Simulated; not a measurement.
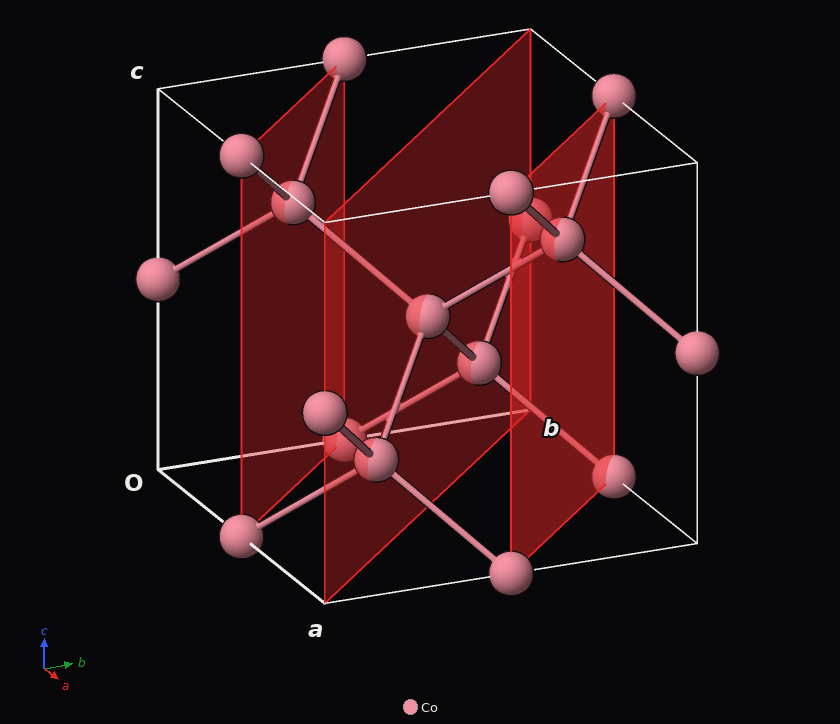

For Co, the end point of a relaxation with the program, DFT, LDA (PW92), plane waves (420 eV) with PAW, scalar-relativistic; the starting structure was generated, so it need not be a known form of this composition: every member of one family of equally spaced planes, hx + ky + lz = a whole number, that cuts the unit cell is shaded (one member passes through the origin O, touching the cell only at an edge or corner). Geometry calculated from the standardised cell; symmetry tolerance 0.002 Å.

a = 4.790 Å, b = 4.790 Å, c = 4.790 Å, α = 90.00°, β = 90.00°, γ = 90.00°.

Q: Which (hkl) family is drawn?

A: (2 2 0); the opposite sign names the same planes. The member next to the origin meets the axes a at 1/2, b at 1/2, c never.

Q: What is the spacing?

A: d = 1.694 Å.

Q: Which atoms of the cell lie in these planes (within 0.03 Å)?

A: all 8 Co.

Q: The space group is No. 227, Fd-3m, origin choice 1. How many reflections hkl are equivalent to this one (itself included), and does it occur?

A: 12 reflections are equivalent in the Laue class m-3m. The space group allows the reflection.

The run behind this (2 atoms in its input) took 46 s (wall time) on 2 threads of Arm Neoverse V1. The host was shared, so the time is rough. The program was a development build.
